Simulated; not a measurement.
System: Co, space group Im-3m (No. 229).

Starting cell:
```yaml
crystal:
  lattice:
    - [-1.40373, 1.40373, 1.40373]
    - [1.40373, -1.40373, 1.40373]
    - [1.40373, 1.40373, -1.40373]
  atoms:
    - { symbol: Co, position: [0.00000, 0.00000, 0.00000] }
```

Computed with an electronic-structure code: plane-wave DFT, scalar-relativistic PAW made under PBE with cores redone for the functional, no dispersion; the given relaxed cell is scaled uniformly, energy at zero smearing counts from the unscaled cell, pressure at the given Fermi-Dirac smearing is positive in compression. Level: BLYP, no spin polarisation.

- wave cutoff: 420 eV
- smearing width: 0.1 eV
- k mesh: 18×18×18

V(given) is 11.06 Å³/atom; the printed pressures vanish at a volume slightly off the minimum of the energy fit, as a finite basis (Pulay stress) and smearing make them.

What does the calculation give for the energy change per atom and pressure against V/V(given)? The V/V(given) takes the values 0.88, 0.92, 0.96, 1.00, 1.04, 1.08, 1.12.

A third-order Birch–Murnaghan fit gives V0 = 11.01 Å³/atom, B0 = 209 GPa and B′ = 4.8. The energy change per atom is 123 meV at V/V(given) 0.88 and 89 meV at 1.12; the lowest computed point is at V/V(given) 1.00 (0 meV). The pressure falls from 35.65 GPa at V/V(given) 0.88 to −17.64 GPa at 1.12, and changes sign near 1.00.

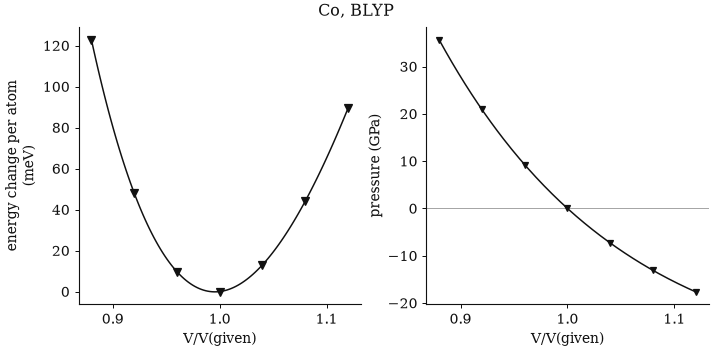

Limits of the calculation: held non-magnetic: a magnetic state may lie lower.

Time and hardware: 7 timed runs behind this (BLYP equation of state) needed 1.1 to 1.5 s of wall time each (median 1.1 s), on 2 threads (processor not recorded). The program was a development build.
